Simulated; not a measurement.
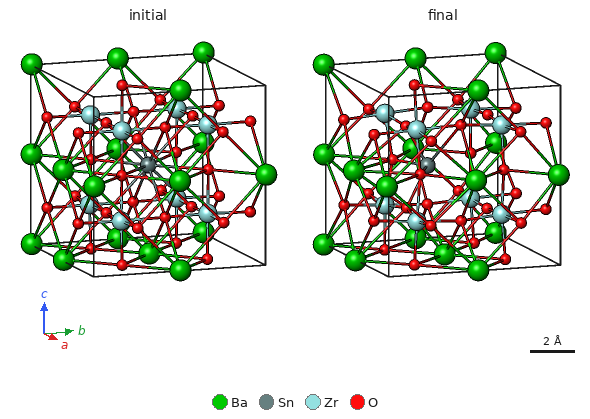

The structure of a defect cell of composition Ba$_{7}$SnZr$_{8}$O$_{24}$ (cell charge +1) before (left) and after (right) a relaxation, at one scale.

A ball-and-stick model of the cell of the calculation (origin shifted), seen slightly off an axis.

Theory: DFT, PBEsol, PAW, plane waves. Settings: plane-wave cutoff 420 eV; k-point mesh 1 × 1 × 1; mesh shifted by (0.25, 0.25, 0.25); collinear spin; atoms relaxed in a fixed cell; force threshold 0.03 eV/Å; at most 80 steps.

Q: Describe what moved and what it gained.

A: Over 15 geometry steps the energy falls by 1.502 eV per cell of the calculation. Largest force component: 1.3 eV/Å at the start, 0.026 eV/Å at the end. The atom that moves furthest is the Sn atom (0.78 Å along −b). Largest moves by element: Sn 0.78 Å, O 0.34 Å, Ba 0.21 Å, Zr 0.09 Å. The lattice vectors keep their values. Some distances before and after: O–Sn 2.946 → 2.164 Å, O–Sn 2.922 → 2.152 Å, O–Sn 2.889 → 2.154 Å, O–Sn 2.947 → 3.638 Å. Bond angles that change, for instance: Zr–O–Zr 179.9° → 162.1°, Zr–O–Zr 177.3° → 160.5°, Zr–O–Zr 177.1° → 160.5°.

Limits of the set-up: the periodic images lie only 8.4 Å apart, so the values are limited by the cell's size; the cell is charged, on a uniform background, and energies carry no finite-size correction.

Cost: the run behind this (40 atoms in its input, 2 SCF iterations) needed 15 s of wall time on one NVIDIA GB200 GPU, with 8 threads of Arm Neoverse V2. The command was `dft run in.yaml --threads 8 --pin off --max-ram 118750MiB --runs-dir r --events-out ev --progress --plain --backend cuda --devices 0, --max-vram 170GiB`. The host was shared, so the time is rough. The program was a development build.
